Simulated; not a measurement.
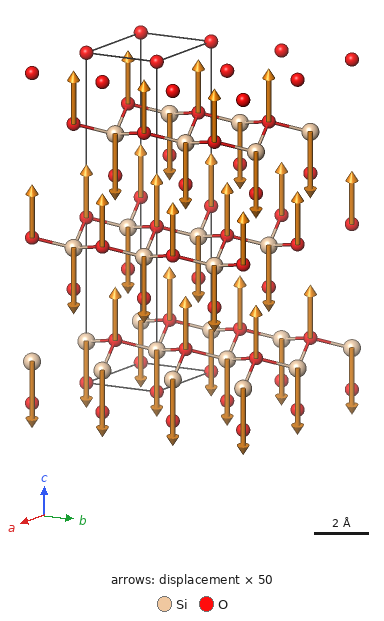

A relaxation of a crystal of SiO2 (a generated structure, set up in R3m) (coarse preliminary run). The starting structure is drawn; orange arrows show the displacements (the part carried along by the change of the cell is left out), magnified 50 times.

A ball-and-stick model of the conventional cell (3 times the calculation's cell), repeated 2 × 3 × 1 with one cell outlined, seen from a free direction. Lengths and directions refer to the drawn axes.

Computed with an electronic-structure code, DFT PBE+D3(BJ), scalar-relativistic, plane waves, PAW. Settings: plane-wave cutoff 420 eV; k-point mesh 6 × 6 × 6; occupations gaussian; smearing width 0.1 eV; no spin polarisation; cell and atoms relaxed; force threshold 0.04 eV/Å; at most 70 steps.

Q: What did the optimiser do to the structure, and how much energy did it gain?

A: The largest move relative to the cell is that of the Si atom, 0.055 Å along −c. By element the largest moves are Si 0.055 Å, O 0.044 Å. Cell: a = b 2.765 → 2.925 Å (+5.8 %), c 13.532 → 12.607 Å (−6.8 %). Volume +4.2 %. Some distances before and after: O–Si 1.697 → 1.516 Å, O–Si 1.697 → 1.804 Å. The space group stays R3m (No. 160). Over 8 accepted moves (10 points after the start) the energy falls by 1.146 eV per cell of the calculation. The largest force component goes from 8.5 to 0.0065 eV/Å. The pressure goes from 5.87 to 0.17 GPa. The SCF was repeated twice at an unchanged geometry on a basis and grid sized afresh for the cell, which shifted the energy by 18.5 meV per cell of the calculation at most.

Time and hardware: the PBE+D3(BJ) cell relaxation behind this (3 atoms in its input) took 17 s of wall time on one thread of AMD EPYC 7R43 (Zen 3), with a peak memory of 0.35 GiB. The command was `dft run input.yaml --threads 1 --pin off --max-ram 2560MiB --backend cpu --events-out ev --progress --plain --runs-dir out`. The host was shared with other jobs. The program was a development build.
